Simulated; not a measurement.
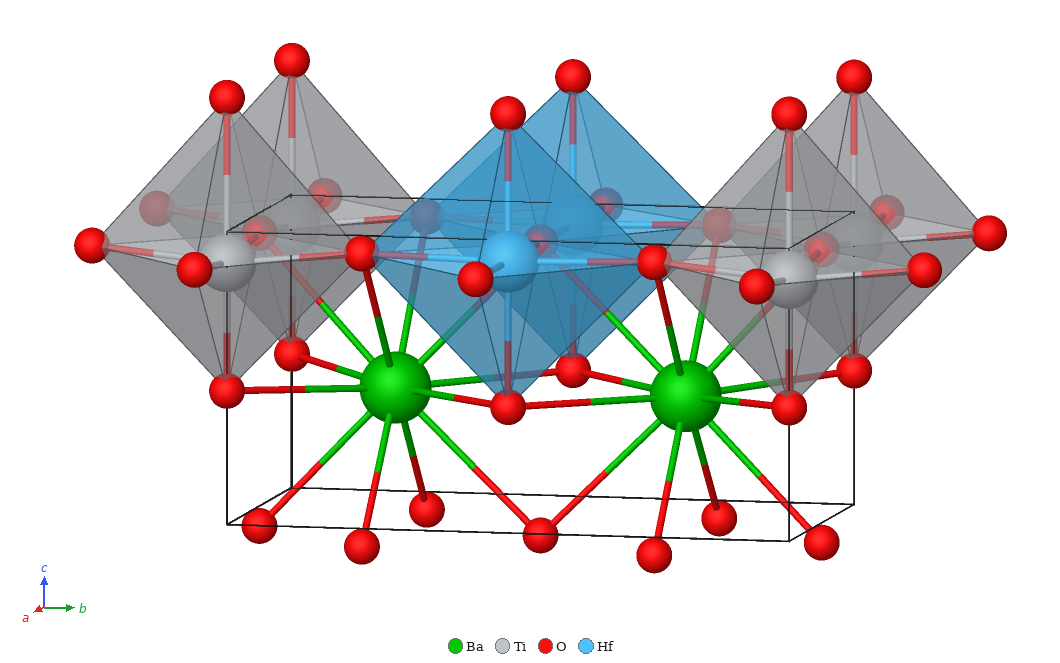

Shown here is a polyhedral view of the crystal, taken slightly off an axis. The edges of the conventional unit cell are marked. A few atoms beyond the faces are included.

Ba₂HfTiO₆, space group Pmm2 (No. 25), a = 4.099 Å, b = 8.112 Å, c = 4.158 Å, α = 90.00°, β = 90.00°, γ = 90.00°. The cell started as a structure type filled with these elements by a generator (whether the compound takes this form wasn't checked). Earlier steps of the study may have refined or changed the cell and positions. The program was used for an electronic-structure calculation on it.

This one geometry was computed with an electronic-structure code (DFT, plane waves, PAW) at five levels of theory: PBE, PBE with spin-orbit coupling, HSE06, PBE0 and r2SCAN. It was relaxed beforehand with r2SCAN.

### Which level gives the highest pressure at this volume, and what does that say about its equilibrium volume?

Highest: PBE (3.3 GPa) and PBE with spin-orbit coupling (3.2 GPa), which points to the largest equilibrium volume. Lowest, with the smallest volume: HSE06 (-1.1 GPa) and PBE0 (-1.1 GPa). Levels within 0.5 GPa of each other can't be told apart.

### How does the band gap change with the level of theory?

PBE with spin-orbit coupling: a gap of 2.48 eV, indirect; PBE: a gap of 2.48 eV, indirect; r2SCAN: a gap of 2.84 eV, indirect; HSE06: a gap of 3.95 eV, indirect; PBE0: a gap of 4.71 eV, indirect.

### Collect the results in a table.

| level | cutoff (eV) | k-mesh of the run's cell | gap (eV) | pressure (GPa) |
| --- | --- | --- | --- | --- |
| PBE | 420 | 6×4×6 | 2.48 | 3.3 |
| PBE with spin-orbit coupling | 420 | 6×4×6 | 2.48 | 3.2 |
| HSE06 | 420 | 4×2×4 | 3.95 | -1.1 |
| PBE0 | 420 | 4×2×4 | 4.71 | -1.1 |
| r2SCAN | 500 | 6×4×6 | 2.84 | 0.0 |

Gaps are taken on the k-mesh, the band path or extra points of each run.

Time and hardware: 5 timed runs behind this (inputs of 10 atoms) needed 23 to 89 s of wall time each (median 39 s), on 2 threads of AMD EPYC 7R13 (Zen 3), plus one NVIDIA H100 GPU for 3 of the runs. For example: PBE band structure, 34 s on 2 threads; r2SCAN single point, 39 s on 2 threads; PBE0 single point, 60 s on one NVIDIA H100 GPU, with 2 threads; HSE06 single point, 89 s on one NVIDIA H100 GPU, with 2 threads. Each time covers all that its run computed. The hosts were shared, so the times are rough. The program was a development build.
